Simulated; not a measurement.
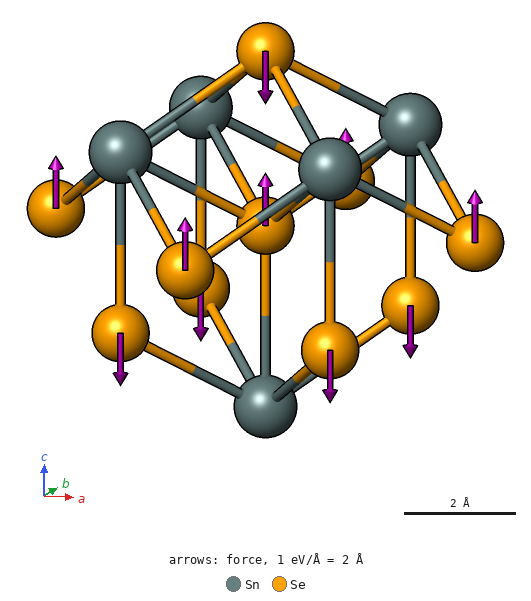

Starting geometry of a crystal of SnSe$_{2}$ (built on the CrSi2-139 type type) with the computed forces as purple arrows. Style: ball-and-stick. Shown: the atoms within 4.2 Å of the atom that moves most (axes of the conventional cell (2 times the calculation's cell)), slightly off an axis. Lengths and directions refer to the drawn axes.

Level of theory: DFT, PBEsol, plane waves, PAW.

Input file:
```yaml
crystal:
  lattice:
    - [-2.03911731, 2.03911731, 4.98479214]
    - [2.03911731, -2.03911731, 4.98479214]
    - [2.03911731, 2.03911731, -4.98479214]
  atoms:
    - { symbol: Sn, position: [0.0, 0.0, 0.0] }
    - { symbol: Se, position: [0.66261389, 0.66261389, 0.0] }
    - { symbol: Se, position: [0.33738611, 0.33738611, 0.0] }
kpoints:
  mp_grid: { grid: [8, 8, 8] }
hamiltonian:
  xc: pbesol
scf:
  occupations: { method: fermi_dirac, width: 0.03 }
relax:
  f_tol: 0.01
  cell: {}
  max_steps: 120
```

Command:
```bash
dft run input.yaml --threads 2 --pin off --max-ram 29491MiB --backend cpu --events-out ev --progress --plain --runs-dir out
```

**What follows when this structure is relaxed?**

It isn't relaxed: the largest force vector, on Se atoms, is 0.50 eV/Å. The atoms end up moving mostly along the starting forces (cosine between the two patterns 1.00). The largest moves relative to the cell, 0.36 Å, are those of Se2 and Se3. Se3 goes along +c. Sn stays in place. The drawn cell changes as follows: a = b 4.078 → 4.001 Å (−1.9 %), c 9.970 → 9.633 Å (−3.4 %); the volume changes by −7.0 %. Among the contacts that change: Se2–Se3 3.242 → 2.418 Å, Sn1–Se2 3.364 → 3.607 Å, Sn1–Se2 (another image) 3.308 → 3.077 Å. New near contacts form: Se2–Se3 (3.24 → 2.42 Å). The space group stays I4/mmm (No. 139). The energy falls by 326 meV per atom in 8 accepted moves (10 points after the start). Largest force component: 0.5 eV/Å at the start, 0.0008 eV/Å at the end. Pressure: −8.16 GPa at the start and 0.00 GPa at the end. The line search rejected the trial step at point 3 of the run, counted from 0. At 1 point the geometry stayed and the basis and grid were re-selected for the new cell (energy shift of 0.3 meV per atom at most each time). Cost: 27 s on 2 threads of AMD EPYC 7R13 Processor (Zen 3), on a shared host, peak memory 0.6 GiB.
